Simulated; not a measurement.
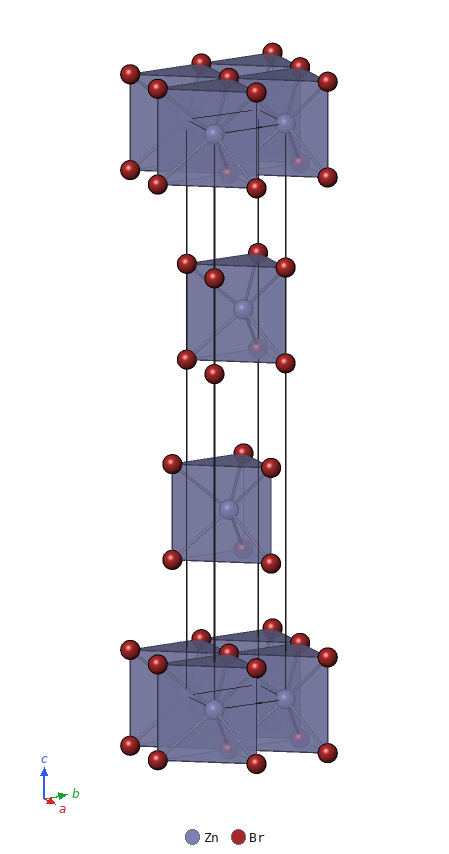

View slightly off an axis, drawn as a polyhedral model. Thin lines show the conventional unit cell, with boundary atoms drawn in all their periodic places. Some atoms of the next cells are drawn as well.

ZnBr2, space group R3m (No. 160), a = 3.483 Å, b = 3.483 Å, c = 19.898 Å, α = 90.00°, β = 90.00°, γ = 120.00°. Its origin is a structure type filled with these elements by a generator (whether the compound takes this form wasn't checked). The cell was then strained or its atoms displaced on purpose. The program was used for an electronic-structure calculation on it.

This one geometry was computed with an electronic-structure code (DFT, plane waves, PAW) at three levels of theory: HSE06, r2SCAN and PBE.

> How does the band gap change with the level of theory?

PBE: a gap of 2.35 eV, indirect; r2SCAN: a gap of 2.82 eV, indirect; HSE06: a gap of 3.51 eV, indirect.

> Collect the results in a table.

| level | cutoff (eV) | k-mesh of the run's cell | gap (eV) | pressure (GPa) |
| --- | --- | --- | --- | --- |
| HSE06 | 420 | 6×6×6 | 3.51 | 5.4 |
| r2SCAN | 500 | 8×8×8 | 2.82 | 5.0 |
| PBE | 420 | 8×8×8 | 2.35 | 6.5 |

Gaps are taken on the k-mesh, the band path or extra points of each run.

Wall time of the runs with 3 atoms in the input: PBE single point, 6.2 s; r2SCAN single point, 11 s; HSE06 single point, 4.6 min. They ran on 2 threads (processor not recorded). Each time covers all that its run computed. The program was a development build.
